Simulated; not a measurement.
Consider CuNi.

The calculation's input:

```
crystal:
  lattice:
    - [2.5086171766, 0.0, 0.0]
    - [0.0, 2.5086171766, 0.0]
    - [0.0, 0.0, 3.6002427214]
  atoms:
    - { symbol: Cu, position: [0.5, 0.5, 0.5] }
    - { symbol: Ni, position: [0.0, 0.0, 0.0] }
basis:
  ecutwfc: 420
kpoints:
  mp_grid: { grid: [22, 22, 16] }
hamiltonian:
  xc: pbe
scf:
  occupations: { method: gaussian, width: 0.1 }
output:
  forces: true
  stress: true
  eigenvalues: true
  write_density: true
  write_potential: true
  elf: true
  volumetric_format: npy
relax:
  adjacent_minimum: "off"
  f_tol: 0.01
  max_steps: 80
  cell: { stress_tol: 0.05 }
```

Command:

```sh
dft run input.yaml --threads 1 --pin off --max-ram 2560MiB --backend cpu --events-out ev --progress --plain --runs-dir out
```

Below, planes, directions and counts refer to the conventional cell (a = 2.51 Å, b = 2.51 Å, c = 3.61 Å, α = 90.00°, β = 90.00°, γ = 90.00°).

The fields are those of the relaxed geometry.

Space group P4/mmm; started from the litharge_129 prototype, which need not be the ambient phase; computed without spin polarisation.

Theory: DFT PBE, scalar-relativistic, plane waves, PAW.

What will maps of the valence pseudo-density and electron localisation function show?

Answer. Cu–Cu (2.51 Å): the density is about 0.33 e/Å³ at the midpoint; the ELF is about 0.20 at the midpoint; no shared electron pair shows on this line.
Ni–Ni (2.51 Å): ρ at the midpoint is about 0.3 e/Å³; the ELF is about 0.25 at the midpoint (no shared electron pair shows on this line).
Cu–Ni (2.53 Å): ρ at the midpoint is about 0.29 e/Å³; the ELF is about 0.25 at the midpoint; no localised pair shows between them.

Metal or insulator at this level of theory?

Answer. It has no gap at the Fermi level at this level of theory.

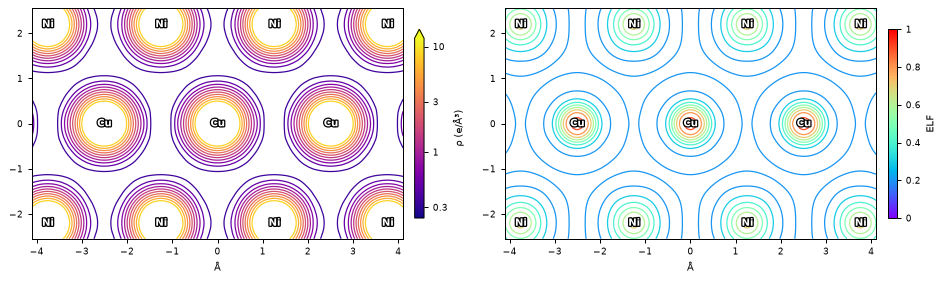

Computed valence pseudo-density and electron localisation function on the (101̄) plane of the conventional cell, in this order. 

In a PAW calculation such maps are meaningful between the atoms, not at the nuclei.

The PBE cell relaxation behind this (2 atoms in its input) took 2 min (wall time) on one thread of Arm Neoverse V2, with a peak memory of 0.59 GiB. The host was shared with other jobs. The program was a development build.
